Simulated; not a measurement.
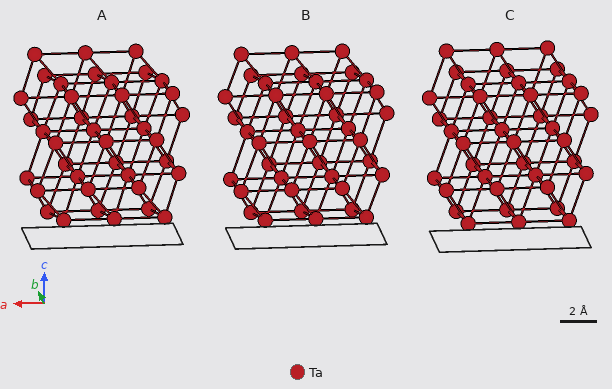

3 geometries from one relaxation of a slab of composition Ta (cut from the Im-3m phase), in shuffled order. The picture is a ball-and-stick view of the 3 × 1 repeat of the cell, outlined in the plane, without the vacuum, seen from a free direction.

The slab is the (2 1 1) face of Ta.

Method: DFT PBE, scalar-relativistic, plane waves, PAW. Settings: plane-wave cutoff 420 eV; k-point mesh 12 × 8 × 1; occupations gaussian; smearing width 0.1 eV; no spin polarisation; dipole correction; atoms relaxed in a fixed cell; force threshold 0.02 eV/Å; at most 60 steps.

Order the frames from highest to lowest energy.

Answer. C, B, A. They are steps 0, 1, 5, at +0.361 eV per cell of the calculation, +0.103 eV per cell of the calculation relative to the last. Over 4 accepted moves (5 points after the start) the energy falls by 0.361 eV per cell of the calculation. The largest force component goes from 1.2 to 0.01 eV/Å. 1 step only repeated the SCF at the same geometry. The largest moves relative to the structure's centre, 0.27 Å, are those of Ta atoms. The cell doesn't change. Near-neighbour distances that change, for instance: Ta–Ta 2.874 → 2.654 Å, Ta–Ta 3.319 → 3.101 Å, Ta–Ta 2.874 → 2.941 Å, Ta–Ta 3.319 → 3.377 Å. Among the angles between lasting bonds that change: Ta–Ta–Ta 70.5° → 65.3°, Ta–Ta–Ta 109.5° → 114.7°, Ta–Ta–Ta 70.5° → 75.2°.

A run of the PBE relaxation behind this (8 atoms in its input) took 1.9 min of wall time on 4 threads of Intel Xeon Platinum 8375C (Ice Lake), with a peak memory of 1.1 GiB. Command: `dft run input.yaml --threads 4 --pin off --max-ram 9216MiB --backend cpu --events-out ev --progress --plain --runs-dir out`. The host was shared, and the program was a development build.
